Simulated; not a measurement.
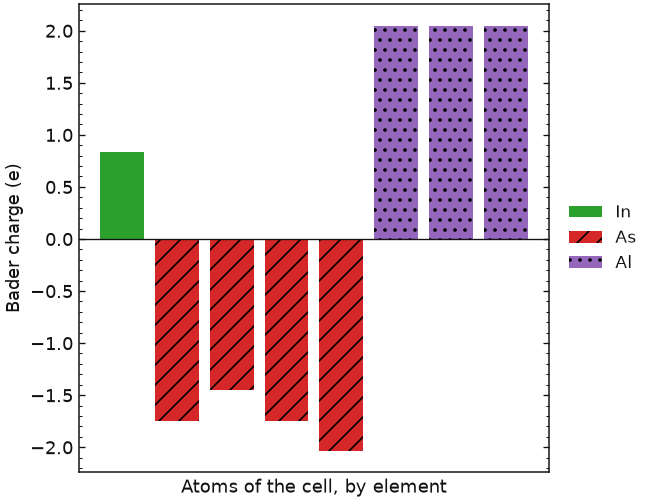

Bader charges of the atoms (positive: electrons lost).

System: Al₃InAs₄, space group Pmm2, 8 atoms in the cell.

```cif
data_structure
_symmetry_space_group_name_H-M 'Pmm2'
_symmetry_Int_Tables_number 25
_cell_length_a 4.1236
_cell_length_b 8.2546
_cell_length_c 5.8374
_cell_angle_alpha 90.000
_cell_angle_beta 90.000
_cell_angle_gamma 90.000
_cell_volume 198.70
loop_
_atom_site_label
_atom_site_type_symbol
_atom_site_symmetry_multiplicity
_atom_site_Wyckoff_symbol
_atom_site_fract_x
_atom_site_fract_y
_atom_site_fract_z
_atom_site_occupancy
Al1 Al 2 g 0.00000 0.74218 0.00009 1
Al2 Al 1 d 0.50000 0.50000 0.50101 1
In1 In 1 c 0.50000 0.00000 0.50023 1
As1 As 2 h 0.50000 0.73645 0.76078 1
As2 As 1 a 0.00000 0.00000 0.21901 1
As3 As 1 b 0.00000 0.50000 0.25801 1
```

DFT r2SCAN, scalar-relativistic, plane waves, PAW, no spin polarisation, 8×4×6 k mesh, 500 eV cutoff, Gaussian smearing of 0.02 eV.

### Which way does charge flow, and how much?

The Bader charges are Al +2.05 e, In +0.84 e and As from −2.03 to −1.45 e. Summed over the cell, Al gives up most (6.1 e) and As takes most (7.0 e).

### Are all As atoms alike?

The charges of the As atoms differ by up to 0.58 e, so they sit on unlike sites.

The structure is an invented one, so it need not be a known or stable phase.

Timing: the r2SCAN single point behind this (8 atoms in its input) took 3.4 min (wall time) on 4 threads of Arm Neoverse V1, with a peak memory of 2.1 GiB. The command was `dft run input.yaml --threads 4 --pin off --max-ram 8192MiB --backend cpu --events-out ev --progress --plain --runs-dir out`. The host was shared with other jobs. The program was a development build.
